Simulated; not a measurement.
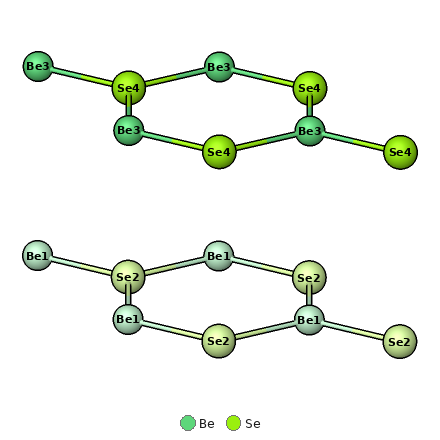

The system is a bilayer of two BeSe sheets of the honeycomb type (4 atoms in the cell); the picture shows the structure at the first grid point; the lower layer is drawn fainter. The upper layer of a bilayer is slid over the lower one; relaxed at each slide: the heights of all atoms; the origin of the map has Be3 above Be1. Places are given modulo a cell vector. The map is drawn in real space over the plane of the slide. The grid has 6 × 6 points; 8 points were computed and 28 follow by symmetry. Energies are in mJ/m², from the lowest grid point. The relaxed layer distance jumps between some neighbouring points. Level of theory: DFT PBE+D3(BJ), scalar-relativistic, plane waves, PAW. Settings: cutoff 420 eV, k-mesh 9×9×1, gaussian smearing 0.05 eV, no spin polarisation.

Its coordinates:

```xyz
4
Lattice="3.6516 0.0000 0.0000 -1.8258 3.1624 0.0000 0.0000 0.0000 17.5015" Properties=species:S:1:pos:R:3 pbc="T T T"
Be    0.0000    2.1082    4.5017
Se    1.8258    1.0541    4.5000
Be    0.0000    2.1082    8.6710
Se    1.8258    1.0541    8.6732
```

Range: slide of the upper layer along the first cell vector from 0.000 to 0.833; slide of the upper layer along the second cell vector from 0.000 to 0.833.

What landscape does the calculation give?

Answer. The lowest grid point is at (2/6, 4/6) of the cell vectors. The same energy is found at (4/6, 2/6) of the cell vectors. The highest grid point, (0/6, 0/6) of the cell vectors, lies 228 mJ/m² above the lowest. Facing atoms of the upper layer at the lowest point: Be above Se of a deeper plane; at the highest: Be above Be, Se above Se. The relaxed distance between the facing planes is 1.87 Å at the lowest and 4.17 Å at the highest point.

| second ↓, first → | 0/6 | 1/6 | 2/6 | 3/6 | 4/6 | 5/6 |
| --- | --- | --- | --- | --- | --- | --- |
| 5/6 | 213 | 179 | 105 | 105 | 179 | 213 |
| 4/6 | 162 | 105 | 0 | 105 | 162 | 179 |
| 3/6 | 106 | 105 | 105 | 106 | 105 | 105 |
| 2/6 | 162 | 179 | 162 | 105 | 0 | 105 |
| 1/6 | 213 | 213 | 179 | 105 | 105 | 179 |
| 0/6 | 228 | 213 | 162 | 106 | 162 | 213 |

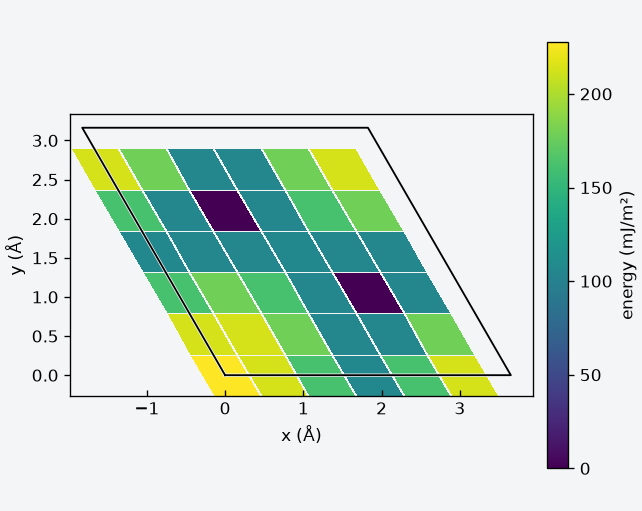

Drawn: one coloured cell a grid point, the outline of one cell of the plane.

Time for the 8 points that were run: 6.2 min on 1 thread of AMD EPYC 7R13 Processor (Zen 3), on a shared host.
